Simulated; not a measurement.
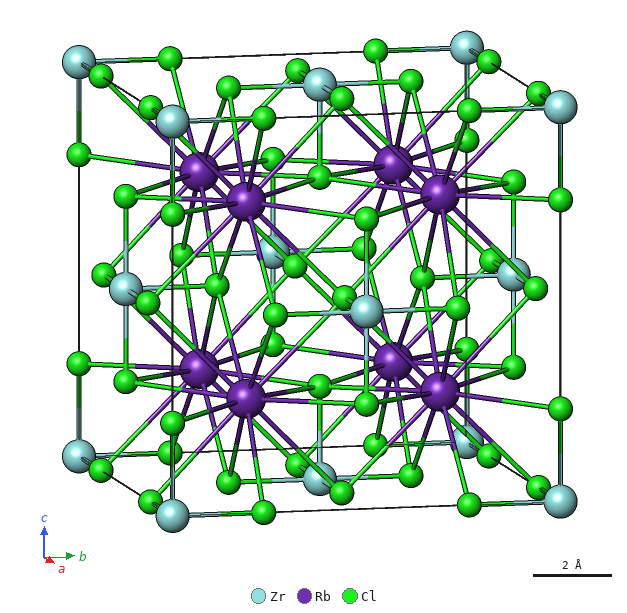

Ball-and-stick representation of a periodic structure, projected slightly off an axis. Thin lines show the conventional unit cell, with boundary atoms drawn in all their periodic places. Cell: a = 10.29 Å, b = 10.29 Å, c = 10.29 Å, α = 90.00°, β = 90.00°, γ = 90.00°.

About the cell: it is a generated cell, made by putting these elements into a known structure type (the compound may or may not exist in this form), and it is unrelaxed. A calculation with the program used it as input.

Characterise what is shown.

The formula is Rb$_{2}$ZrCl$_{6}$. The atoms follow space group Fm-3m (No. 225); the Bravais lattice is face-centred cubic. Counting shared atoms by their share gives 8 Rb, 4 Zr, 24 Cl, or 36 atoms. Zr sits among six Cl in an octahedral arrangement at about 2.4 Å. About every Rb there are twelve Cl in a cuboctahedral arrangement at about 3.6 Å. The neighbours of Cl are four Rb and one Zr in a distorted square pyramidal arrangement (about 3.6 Å to Rb, 2.4 Å to Zr). With all bonds counted the structure is a three-dimensional framework. Leaving out the bonds to Rb, what remains is separate ZrCl6 groups.

Setup: unnamed code, DFT, PAW plane waves, r2SCAN; cutoff 500 eV, k-points about 0.21 Å⁻¹ apart, Fermi-Dirac smearing of 0.1 eV, no spin polarisation.

What is the band gap, if any?

An insulator at this level, with a gap of 4.27 eV on the k-mesh.

How charged are the atoms, by the Bader scheme?

Rb +0.90 e; Zr +2.45 e; Cl -0.71 e.

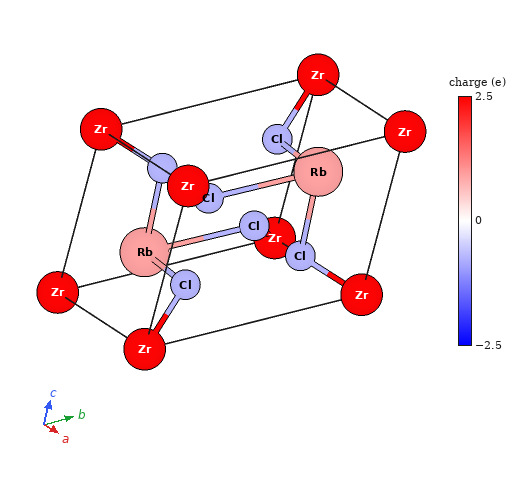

The atoms coloured by those charges. The run's cell of 9 atoms is drawn, so axes and origin can differ from the first picture.

Is the structure relaxed at this level of theory?

No. The largest force is 0.88 eV/Å, on Cl. The pressure is 2.0 GPa, so the cell would expand.

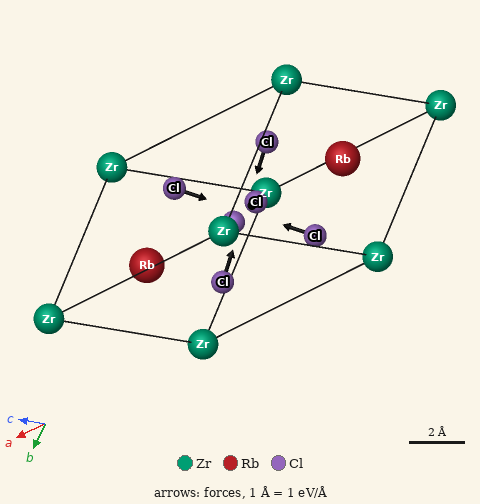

The forces as arrows. The run's cell of 9 atoms is drawn, so axes and origin can differ from the first picture.

The run behind this (9 atoms in its input) needed 2.3 min (wall time) on one thread (processor not recorded). The program was a development build.
